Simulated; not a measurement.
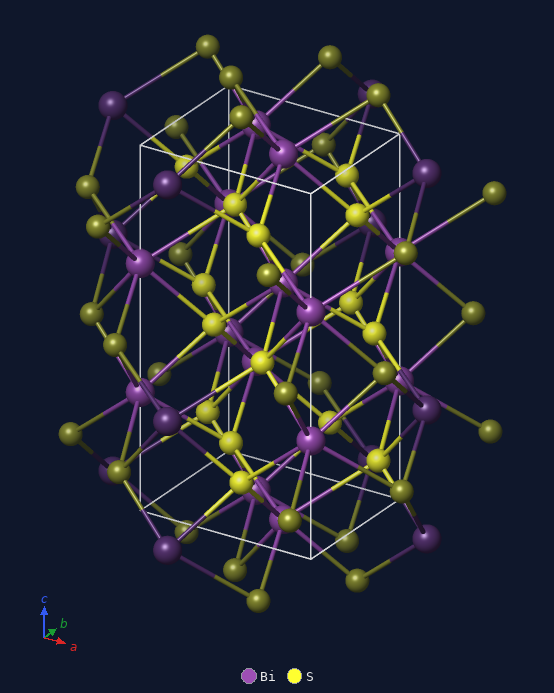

Shown here is a ball-and-stick view of the crystal, taken slightly off an axis. Lines trace the edges of the conventional unit cell. The bonded neighbours beyond the faces are included, in fainter colours.

Bi2S3, space group R32 (No. 155), a = 7.17 Å, b = 7.17 Å, c = 10.25 Å, α = 90.00°, β = 90.00°, γ = 120.00°.

The numbers come from an electronic-structure code, DFT PBE, scalar-relativistic, plane waves, PAW, using plane-wave cutoff 420 eV, k-points about 0.20 Å⁻¹ apart, Gaussian smearing of 0.02 eV, no spin polarisation.

Question: How large a gap does the method give, if there is one?

Answer: A semiconductor at this level, with a gap of 0.95 eV on the k-mesh (the true edges may lie between mesh points, so the gap can be somewhat smaller).

The cell started as a structure type filled with these elements by a generator (whether the compound takes this form wasn't checked). This is the structure after a relaxation with DFT PBE, scalar-relativistic, plane waves, PAW.

The PBE cell relaxation behind this (5 atoms in its input) took 96 s of wall time on one thread of Intel Xeon Platinum 8259CL (Skylake/Cascade Lake), with a peak memory of 0.5 GiB. The host was shared, and the program was a development build.
